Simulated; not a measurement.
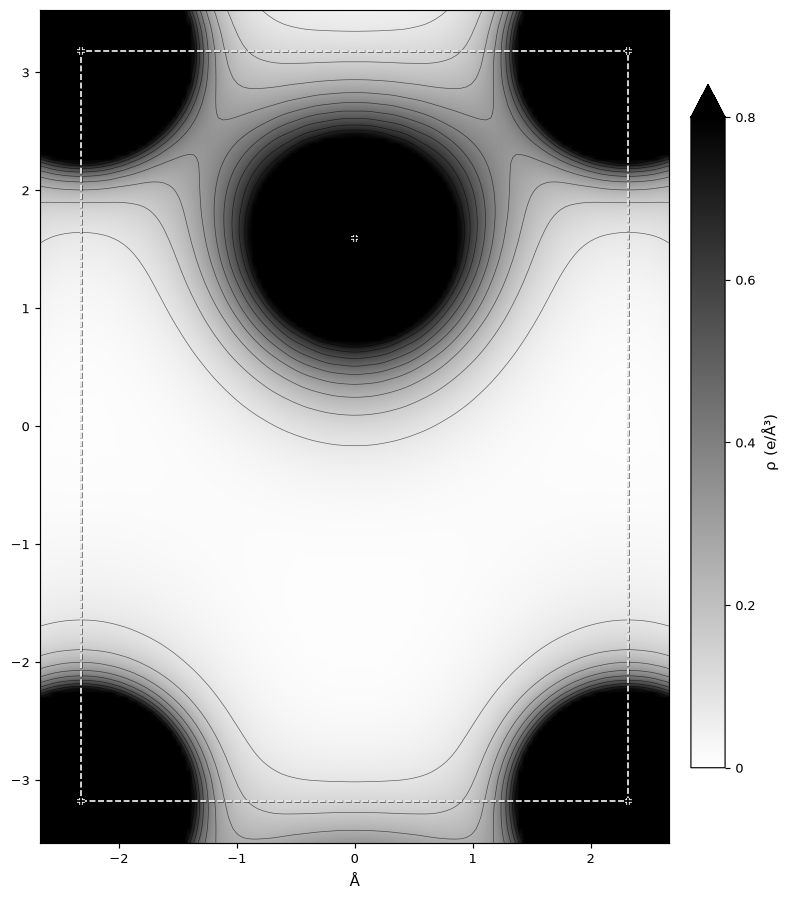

The valence electron density on a plane through atoms (crosses mark nuclei in the plane).

Level of theory: DFT, HSE06, plane waves, PAW.

Candidates:
A. ZnSe, a = 4.01 Å, b = 4.01 Å, c = 5.44 Å, α = 90.00°, β = 90.00°, γ = 90.00°. Space group I-4m2; started from the zincblende prototype, which need not be the ambient phase; changed on purpose from its base cell (uniaxial z strain -4.0%); computed pressure about 4 GPa in this cell.
B. AlN, a = 3.09 Å, b = 3.09 Å, c = 4.50 Å, α = 90.00°, β = 90.00°, γ = 90.00°. Space group I-4m2; started from the zincblende prototype, which need not be the ambient phase; changed on purpose from its base cell (uniaxial z strain +3.0%); computed pressure about −7 GPa in this cell.
C. CdTe, a = 4.64 Å, b = 4.64 Å, c = 6.36 Å, α = 90.00°, β = 90.00°, γ = 90.00°. Space group I-4m2; started from the zincblende prototype, which need not be the ambient phase; changed on purpose from its base cell (uniaxial z strain -3.0%).

Which system is this?

Candidate C: CdTe on the (010) plane of the conventional cell, which holds Cd and Te. Cd–Te (2.81 Å): ρ at the midpoint is about 0.35 e/Å³.

Cost: 3 timed runs behind this (HSE06 single point; inputs of 2 atoms) needed 18 to 44 s of wall time each, on one NVIDIA H100 GPU, with 2 threads of AMD EPYC 7R13 (Zen 3). The hosts were shared, so the times are rough. The program was a development build.
